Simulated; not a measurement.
System: ZnCdSe₂ (ordered alloy on zincblende lattice), space group R3m (No. 160), 4 atoms in the primitive cell, relaxed with r2SCAN; a = 4.159 Å, c = 20.590 Å (hexagonal axes). Starting point: PBE, built-in PAW set, no spin polarisation, no spin-orbit coupling, 4×4×4 k mesh, 420 eV cutoff, fixed occupations. Many-body step: G0W0 with empty bands 306, screening cutoff 120 eV and frequency treatment contour deformation.

In PBE the smallest gap over these k points is 0.68 eV, with direct gaps of 0.68 eV at Γ, 2.27 eV at Z and 3.03 eV at F.

What does G0W0 give?

Over the k points that were corrected, the smallest gap goes from 0.68 eV in PBE (direct at Γ) to 1.43 eV in G0W0 (direct at Γ), a change of +0.75 eV (+109 %). Counted from the valence top, the lowest empty level moves by +0.75 eV at Γ, +0.82 eV at Z and +0.77 eV at F; over the 7 points that were corrected the shifts run from +0.74 to +0.82 eV: a spread of 0.08 eV on a mean of 0.78 eV, so one scissor shift describes this level well. Only two empty levels a point were corrected, so a higher one could drop under them. The quasiparticle weight (renormalisation factor) lies between 0.72 and 0.76 for the top filled and first empty levels.

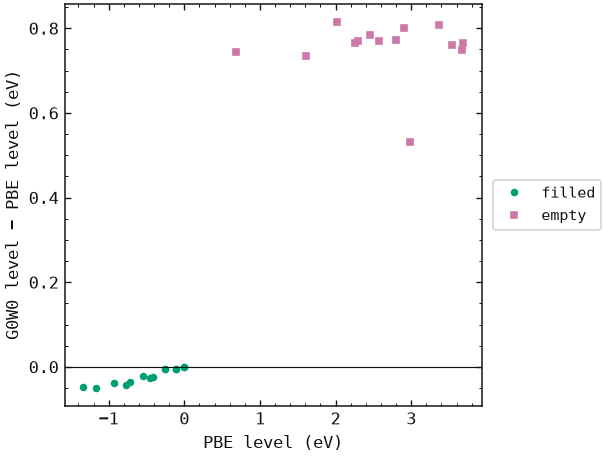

Change of each level from PBE to G0W0 against its PBE energy, both sets counted from their own valence top.

```
k point  PBE direct gap (eV)  G0W0 direct gap (eV)
      Γ                 0.68                  1.43
      Z                 2.27                  3.09
      F                 3.03                  3.84
```

The k mesh is coarse (spacing up to 0.44 Å⁻¹), so the values aren't converged. The filled d shell of Cd and Zn makes GW gaps converge slowly, so they lie under their value at the basis limit. The GW screening of so narrow a gap isn't settled on this k mesh. Spin-orbit coupling is left out, which matters for Se. The cell was built by a generator and needn't be a form met in nature. Bands, cutoffs and mesh are finite, so these values aren't at the basis limit.

Timing: the run behind this (4 atoms in its input) took 9.6 min of wall time on 2 threads of Arm Neoverse V2, with a peak memory of 1.1 GiB. The command was `dft run input.yaml --threads 2 --pin off --max-ram 2211MiB --backend cpu --events-out ev --progress --plain --runs-dir out`. The host was shared with other jobs. The program was a development build.
